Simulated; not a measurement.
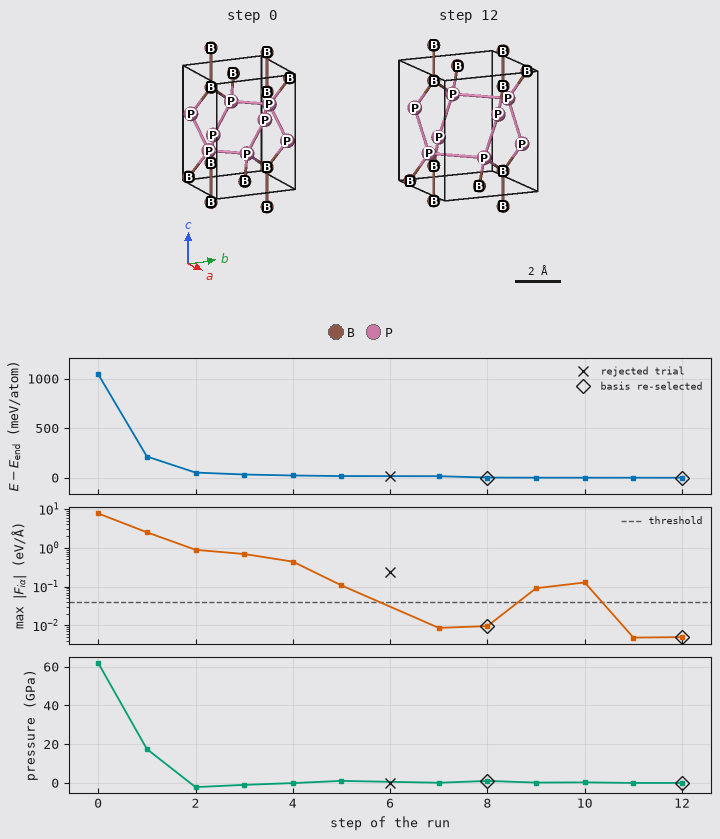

First and last geometry of a relaxation of a crystal of BP (a generated structure, set up in Cmme) (coarse preliminary run), with the history of the run. The picture is a ball-and-stick view of the cell of the calculation, seen slightly off an axis.

The calculation used an electronic-structure code, DFT PBE, scalar-relativistic, plane waves, PAW.

Input file:
```yaml
crystal:
  lattice:
    - [2.67570863, -3.01503445, 0.0]
    - [2.67570863, 3.01503445, 0.0]
    - [0.0, 0.0, 5.30383166]
  atoms:
    - { symbol: B, position: [0.75, 0.75, 0.82809352] }
    - { symbol: B, position: [0.75, 0.75, 0.17190648] }
    - { symbol: B, position: [0.25, 0.25, 0.82809352] }
    - { symbol: B, position: [0.25, 0.25, 0.17190648] }
    - { symbol: P, position: [0.92037864, 0.42037864, 0.34692396] }
    - { symbol: P, position: [0.07962136, 0.57962136, 0.65307604] }
    - { symbol: P, position: [0.57962136, 0.07962136, 0.34692396] }
    - { symbol: P, position: [0.42037864, 0.92037864, 0.65307604] }
basis:
  ecutwfc: 420
kpoints:
  mp_grid: { grid: [4, 4, 4] }
hamiltonian:
  xc: pbe
scf:
  occupations: { method: gaussian, width: 0.1 }
  lower_state_search: "off"
output:
  forces: true
  stress: true
  eigenvalues: true
relax:
  adjacent_minimum: "off"
  f_tol: 0.04
  max_steps: 70
  cell: { stress_tol: 0.4 }
```

Launched with:
```bash
dft run input.yaml --threads 1 --pin off --max-ram 2560MiB --backend cpu --events-out ev --progress --plain --runs-dir out
```

Read the history and describe the run.

Answer. It converged. The largest moves relative to the cell, 0.26 Å, are those of P5, P6, P7 and P8. P8 goes along [1 1 1]. Largest moves by element: P 0.26 Å, B 0.14 Å. Cell: a = b 4.031 → 4.608 Å (+14.3 %), c 5.304 → 5.544 Å (+4.5 %), γ 96.8° → 88.1°. Volume +37.5 %. Near-neighbour distances that change, for instance: P5–P7 1.824 → 2.639 Å, P5–P6 1.834 → 2.154 Å, B1–B2 1.824 → 1.629 Å, B1–P6 1.821 → 1.885 Å. Among the angles between lasting bonds that change: P6–P8–P7 117.7° → 108.2°, B1–P8–B3 111.8° → 116.4°, B1–P8–P7 110.0° → 114.5°. The space group stays Cmme (No. 67). Over 9 accepted moves (12 points after the start) the energy falls by 1045 meV per atom. The largest force component goes from 7.7 to 0.005 eV/Å. Pressure: 61.95 GPa at the start and 0.00 GPa at the end. The line search rejected the trial step at point 6 of the run, counted from 0. At 2 points the geometry stayed and the basis and grid were re-selected for the new cell (energy shift of 13.9 meV per atom at most each time). The run took 61 s on 1 thread of Arm Neoverse V1, on a shared host, peak memory 0.37 GiB.

Limits of the set-up: the k-point mesh may be coarse for a cell with partly filled bands.
